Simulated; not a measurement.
LaNbO$_{4}$

Input

```
crystal:
  lattice:
    - [-2.7329555247, 2.7329555247, 5.8943517986]
    - [2.7329555247, -2.7329555247, 5.8943517986]
    - [2.7329555247, 2.7329555247, -5.8943517986]
  atoms:
    - { symbol: Nb, position: [0.25, 0.75, 0.5] }
    - { symbol: Nb, position: [0.5, 0.5, 0.0] }
    - { symbol: La, position: [0.75, 0.25, 0.5] }
    - { symbol: La, position: [0.0, 0.0, 0.0] }
    - { symbol: O, position: [0.0899764494, 0.9890789799, 0.4096719695] }
    - { symbol: O, position: [0.5794070104, 0.6803044799, 0.5903280305] }
    - { symbol: O, position: [0.7390789799, 0.8294070104, 0.3991025305] }
    - { symbol: O, position: [0.4303044799, 0.3399764494, 0.6008974695] }
    - { symbol: O, position: [0.6600235506, 0.2609210201, 0.0903280305] }
    - { symbol: O, position: [0.1705929896, 0.5696955201, 0.9096719695] }
    - { symbol: O, position: [0.0109210201, 0.4205929896, 0.1008974695] }
    - { symbol: O, position: [0.3196955201, 0.9100235506, 0.8991025305] }
basis:
  ecutwfc: 420
kpoints:
  mp_grid: { grid: [6, 6, 6] }
hamiltonian:
  xc: pbe
  hubbard: { sites: [{ species: O, l: p, u_eff: 5.5 }] }
scf:
  occupations: { method: gaussian, width: 0.02 }
output:
  forces: true
  stress: true
  eigenvalues: true
  write_density: true
  write_potential: true
  elf: true
  volumetric_format: npy
relax:
  adjacent_minimum: "off"
  f_tol: 0.005
  max_steps: 80
  cell: { stress_tol: 0.05 }
```

Launched as:

```sh
dft run input.yaml --threads 8 --pin off --max-ram 14336MiB --backend cpu --events-out ev --progress --plain --runs-dir out
```

Below, planes, directions and counts refer to the conventional cell (a = 5.47 Å, b = 5.47 Å, c = 11.75 Å, α = 90.00°, β = 90.00°, γ = 90.00°).

The fields are those of the run's last geometry, not of the input's.

Space group I4₁/a; a generated structure, not necessarily the stable one; Hubbard U of 5.5 eV on O p only.

The calculation used DFT PBE+U, scalar-relativistic, plane waves, PAW.

What will maps of the valence pseudo-density and electron localisation function show?

Answer. Nb–O (1.87 Å): ρ at the midpoint is about 1.2 e/Å³; the ELF peaks at about 0.80 in the valence shell of O, 0.6 Å from its nucleus, and drops to about 0.30 between the two atoms.
La–O (2.55 Å): ρ is about 0.33 e/Å³ halfway; the ELF is about 0.15 at the midpoint (a closed-shell, largely ionic contact).

Metal or insulator at this level of theory?

Answer. It is gapped, with a Kohn–Sham gap of 4.8 eV on the k-point mesh (the band edges may lie off the mesh, which would make the gap smaller).

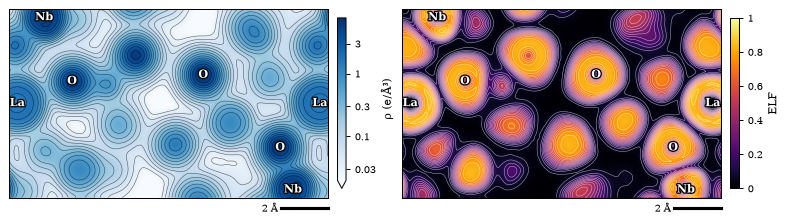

Computed valence pseudo-density and electron localisation function on the (111) plane of the conventional cell, in this order. Atoms just off the plane (Nb, 0.9 Å away, La, 0.9 Å away and O, 0.3 Å away) can leave unmarked features too.

Run time: the PBE+U cell relaxation behind this (12 atoms in its input) took 23 s of wall time on 8 threads of Arm Neoverse V2, with a peak memory of 1.3 GiB. The host was shared, so the time is rough. The program was a development build.
